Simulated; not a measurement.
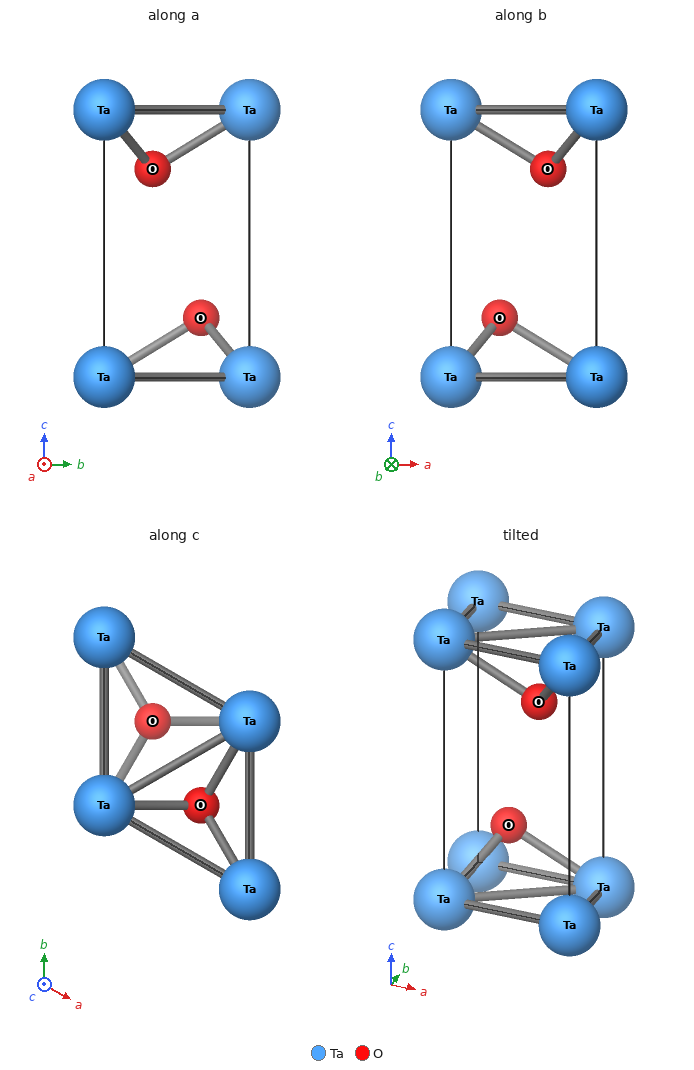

View along the a axis, along the b axis, along the c axis and slightly off an axis, drawn as a ball-and-stick model. The edges of the conventional unit cell are marked.

Lattice parameters: a = 3.058 Å, b = 3.058 Å, c = 4.866 Å, α = 90.00°, β = 90.00°, γ = 120.00°.

Question: Write down what is shown as a table of Wyckoff sites, with free fractional coordinates to two decimals.

Answer: Space group P-3m1 (No. 164).
```json
{"atom": "Ta", "site": "1a", "x": "0.00", "y": "0.00", "z": "0.00"}
{"atom": "O", "site": "2d", "x": "0.3333", "y": "0.6667", "z": "0.22"}
```

The model was built from a structure type filled with these elements by a generator (whether the compound takes this form wasn't checked). A relaxation with DFT r2SCAN, scalar-relativistic, plane waves, PAW gave the geometry drawn.

Cost: a run of the r2SCAN cell relaxation behind this (3 atoms in its input) needed 14 min (wall time) on one thread of Intel Xeon at 2.5 GHz (Skylake/Cascade Lake), with a peak memory of 0.83 GiB. The host was shared, and the program was a development build.
